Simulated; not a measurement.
Structure of PrTl3:

```yaml
crystal:
  lattice:
    - [4.76779, 0.00000, 0.00000]
    - [0.00000, 4.76779, 0.00000]
    - [0.00000, 0.00000, 4.76779]
  atoms:
    - { symbol: Pr, position: [0.00000, 0.00000, 0.00000] }
    - { symbol: Tl, position: [0.00000, 0.50000, 0.50000] }
    - { symbol: Tl, position: [0.50000, 0.50000, 0.00000] }
    - { symbol: Tl, position: [0.50000, 0.00000, 0.50000] }
```

Structure used: the input geometry of an electronic-structure calculation (not necessarily at equilibrium).

Q: Which powder rings are expected with λ = 0.4133 Å and a flat detector at 610 mm? List the innermost 4, leaving out those under 3 % of the strongest.

A:
```tsv
ring	radius	2θ (°)	d (Å)	hkl
1	92.4 mm	8.61	2.75	111
2	107.0 mm	9.95	2.38	200
3	153.0 mm	14.08	1.686	220
4	181.0 mm	16.53	1.438	311
```

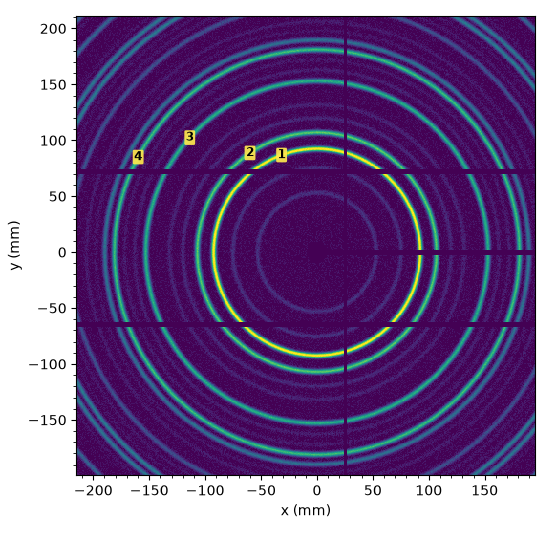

Simulated X-ray powder rings on a flat area detector normal to the beam: λ = 0.4133 Å, sample-to-detector distance 610 mm, axes in mm from the beam centre, for a fine-grained powder without texture. Kinematic intensities with B = 1.0 Å² for all atoms, without absorption; brightness goes as intensity to the power 0.5, clipped at the top, with counting noise. Reflections closer than the ring width show as one ring. The numbers mark the rings of the table.

The PBEsol single point behind this (4 atoms in its input) took 6.2 s of wall time on 4 threads (processor not recorded). Launch command: `dft run input.yaml --threads 4 --pin off --max-ram 4096MiB --backend cpu --events-out ev --progress --plain --runs-dir out`. The program was a development build.
